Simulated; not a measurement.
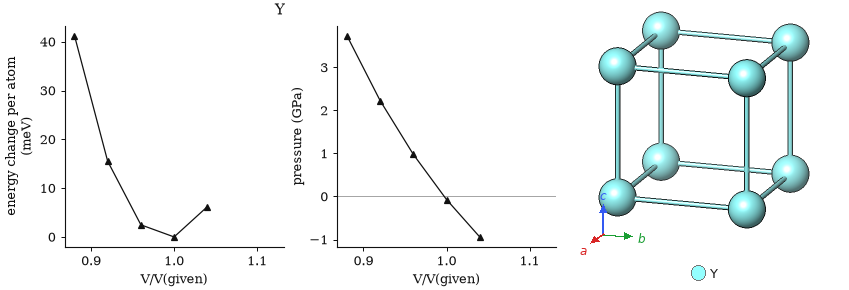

The figure shows the energy change per atom and pressure against V/V(given) for Y, space group Pm-3m (No. 221). The conventional cell is drawn beside the plot.

The given structure:
```yaml
crystal:
  lattice:
    - [3.32246, 0.00000, 0.00000]
    - [0.00000, 3.32246, 0.00000]
    - [0.00000, 0.00000, 3.32246]
  atoms:
    - { symbol: Y, position: [0.00000, 0.00000, 0.00000] }
```

Computed with an electronic-structure code: plane-wave DFT, scalar-relativistic PAW made under PBE with cores redone for the functional, no dispersion; the given relaxed cell is scaled uniformly, energy at zero smearing counts from the unscaled cell, pressure at the given Fermi-Dirac smearing is positive in compression. Level: BLYP, no spin polarisation.

- wave cutoff: 420 eV
- smearing width: 0.1 eV
- k mesh: 11×11×11

V(given) is 36.68 Å³/atom.

The points at V/V(given) 1.08 and 1.12 are left out of the plot. What values does the calculation give there?

```tsv
V/V(given)	energy change per atom (meV)	pressure (GPa)
1.08	19.54	-1.66
1.12	38.85	-2.28
```

Time and hardware: 7 timed runs behind this (BLYP equation of state) took 0.69 to 1 s of wall time each (median 0.73 s), on 2 threads of Arm Neoverse V1. Launch command: `dft run input.yaml --threads 2 --pin off --max-ram 5120MiB --backend cpu --events-out ev --progress --plain --runs-dir out`. The hosts were shared, and the program was a development build.
